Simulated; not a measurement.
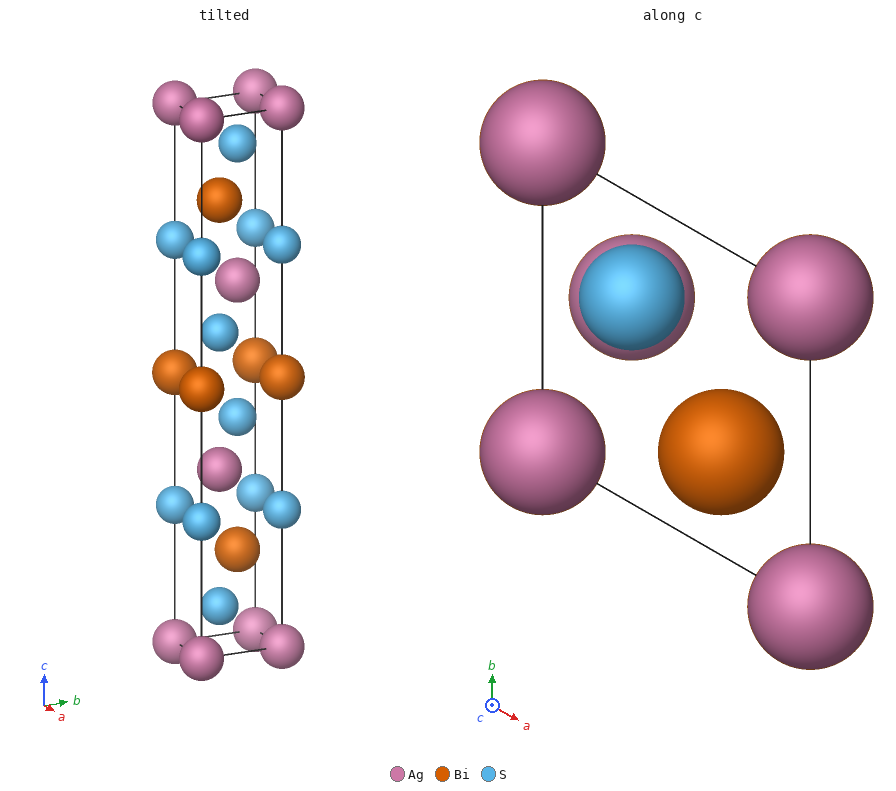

The figure gives a spheres-only picture of the atoms, viewed slightly off an axis and along the c axis. The frame is the conventional unit cell; atoms at its boundary are shown with their periodic copies.

AgBiS2, α-NaFeO₂ type, space group R-3m (No. 166), a = 3.887 Å, b = 3.887 Å, c = 19.007 Å, α = 90.00°, β = 90.00°, γ = 120.00°. Its origin is a structure type filled with these elements by a generator (whether the compound takes this form wasn't checked). The cell was then strained or its atoms displaced on purpose. It was the input of a calculation with the program.

This one geometry was computed with an electronic-structure code (DFT, plane waves, PAW) at three levels of theory: PBE, r2SCAN and HSE06. It was relaxed with r2SCAN and then strained.

### How does the band gap change with the level of theory?

PBE: a gap of 0.61 eV, indirect; r2SCAN: a gap of 0.93 eV, indirect; HSE06: a gap of 1.23 eV, indirect.

### Collect the results in a table.

| level | cutoff (eV) | k-mesh of the run's cell | gap (eV) | pressure (GPa) |
| --- | --- | --- | --- | --- |
| PBE | 420 | 8×8×8 | 0.61 | 7.1 |
| r2SCAN | 500 | 8×8×8 | 0.93 | 6.0 |
| HSE06 | 420 | 6×6×6 | 1.23 | 5.7 |

Gaps are taken on the k-mesh or band path of each run.

Wall-clock times with 4 atoms in the input: PBE single point, 3.3 s; r2SCAN single point, 7.5 s; HSE06 single point, 3.5 min. They ran on 4 threads (processor not recorded). The times give a sense of scale, and aren't a controlled comparison. The program was a development build.
